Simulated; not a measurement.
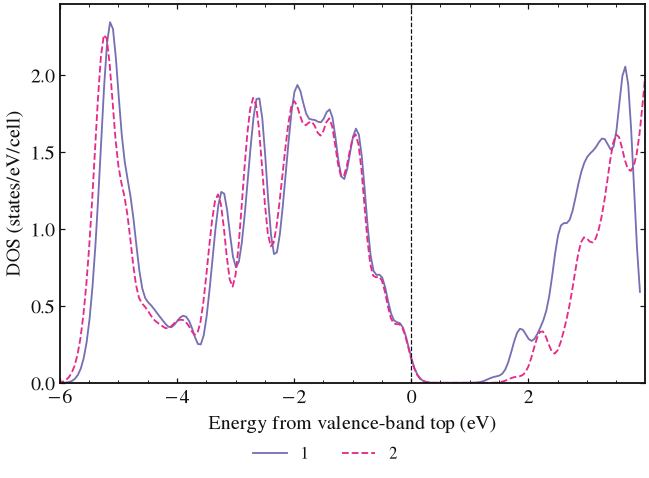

Total densities of states of AlAs, space group I-4m2, 2 atoms in the cell, zincblende type, epitaxial (xy) strain −0.6%, by two methods on the same cell. The curves are built from the levels of the k mesh with Gaussians 0.3 eV wide, which also blur the band edges. Each is counted from its own valence-band top.

Q: Which curve is which? The methods: PBE, r2SCAN.

A: 1 is PBE; 2 is r2SCAN. PBE gives a gap of 1.41 eV and r2SCAN gives a gap of 1.77 eV.

Settings. PBE: DFT, PBE, plane waves, PAW, no spin polarisation, 8×8×8 k mesh, 420 eV cutoff, Fermi-Dirac smearing of 0.02 eV. r2SCAN: DFT, r2SCAN, plane waves, PAW, no spin polarisation, 8×8×8 k mesh, 500 eV cutoff.

Wall times with 2 atoms in the input: PBE single point, 1.4 s; r2SCAN single point, 2.8 s. They ran on 4 threads (processor not recorded). The times give a sense of scale, and aren't a controlled comparison. The program was a development build.
